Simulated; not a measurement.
Cell and atoms:

```cif
data_structure
_symmetry_space_group_name_H-M 'F m m m'
_symmetry_Int_Tables_number 69
_cell_length_a 5.5342
_cell_length_b 5.6460
_cell_length_c 6.5712
_cell_angle_alpha 90.000
_cell_angle_beta 90.000
_cell_angle_gamma 90.000
_cell_volume 205.33
loop_
_atom_site_label
_atom_site_type_symbol
_atom_site_symmetry_multiplicity
_atom_site_Wyckoff_symbol
_atom_site_fract_x
_atom_site_fract_y
_atom_site_fract_z
_atom_site_occupancy
La1 La 4 a 0.00000 0.00000 0.00000 1
C1 C 8 i 0.00000 0.00000 0.40145 1
```

Question: Before looking at a picture, describe the arrangement of atoms.

Answer: The solid is LaC2. It is face-centred orthorhombic, space group Fmmm (No. 69). The cell comprises 4 formula units: 4 La, 8 C. La bonds to ten C at 2.64 to 2.90 Å. Each C has five La and one C (2.64 to 2.90 Å to La, 1.30 Å to C). The bonds build a three-dimensional framework.

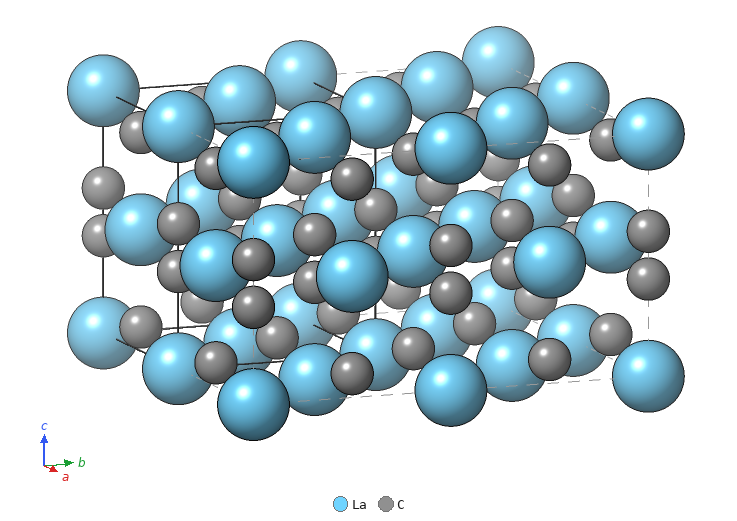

Spheres-only representation of a periodic structure, projected slightly off an axis. The structure is repeated 2×2×1 times; solid lines mark one conventional unit cell. Colours: lanthanum blue, carbon grey.

The model was built from a structure type known for this compound. The cell was then strained or its atoms displaced on purpose. A calculation with the program used it as input.

Time and hardware: a run of the PBE single point behind this (3 atoms in its input) took 6.8 s of wall time on 2 threads of Intel Xeon Platinum 8175M (Skylake/Cascade Lake), with a peak memory of 0.53 GiB. The command was `dft run input.yaml --threads 2 --pin off --max-ram 3072MiB --backend cpu --events-out ev --progress --plain --runs-dir out`. The host was shared, so the time is rough. The program was a development build.
